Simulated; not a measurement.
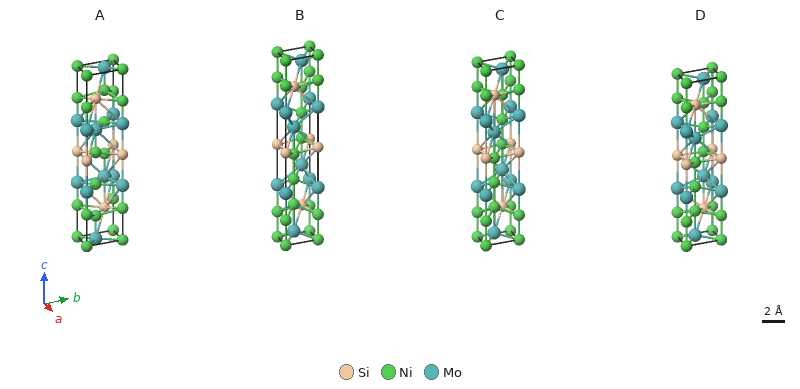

4 geometries from one relaxation of solid SiNi$_{3}$Mo$_{2}$ (a generated structure, set up in R-3m) (coarse preliminary run), in shuffled order. A ball-and-stick model of the conventional cell (3 times the calculation's cell), seen slightly off an axis. Lengths and directions refer to the drawn axes.

Level of theory: DFT PBE, scalar-relativistic, plane waves, PAW. Settings: plane-wave cutoff 420 eV; k-point mesh 6 × 6 × 6; occupations gaussian; smearing width 0.1 eV; collinear spin; cell and atoms relaxed; force threshold 0.04 eV/Å; at most 70 steps.

Question: Put them in the order of the run, from the start to the converged end.

Answer: A, D, C, B. They are steps 0, 3, 5, 10, at +3.361 eV per cell of the calculation, +0.812 eV per cell of the calculation, +93.4 meV per cell of the calculation relative to the last. Over 9 accepted moves (10 points after the start) the energy falls by 3.361 eV per cell of the calculation. Largest force component: 2.6 eV/Å at the start, 0.0065 eV/Å at the end. Pressure: −3.14 GPa at the start and 0.06 GPa at the end. At 1 point the geometry stayed and the basis and grid were re-selected for the new cell (energy shift of 2.2 meV per cell of the calculation at most each time). The largest moves relative to the cell, 0.86 Å, are those of Ni atoms. By element the largest moves are Ni 0.86 Å, Mo 0.65 Å. Si stays in place. The volume changes by −12.7 %, with a = b 4.422 → 3.971 Å (−10.2 %), c 16.184 → 17.509 Å (+8.2 %). Some distances before and after: Mo–Ni 3.766 → 2.733 Å, Mo–Si 2.929 → 3.819 Å, Ni–Ni 3.001 → 2.388 Å, Mo–Si 3.549 → 3.054 Å. New near contacts form: Ni–Ni (3.00 → 2.39 Å). Among the angles between lasting bonds that change: Mo–Ni–Mo 119.2° → 107.4°, Mo–Ni–Mo 60.8° → 72.6°, Ni–Si–Ni 61.4° → 64.9°. The space group stays R-3m (No. 166). The program noted that the starting moments weren't kept.

Timing: the PBE cell relaxation behind this (6 atoms in its input) took 87 s of wall time on 4 threads of Arm Neoverse V2, with a peak memory of 0.57 GiB. Command: `dft run input.yaml --threads 4 --pin off --max-ram 8192MiB --backend cpu --events-out ev --progress --plain --runs-dir out`. The host was shared with other jobs. The program was a development build.
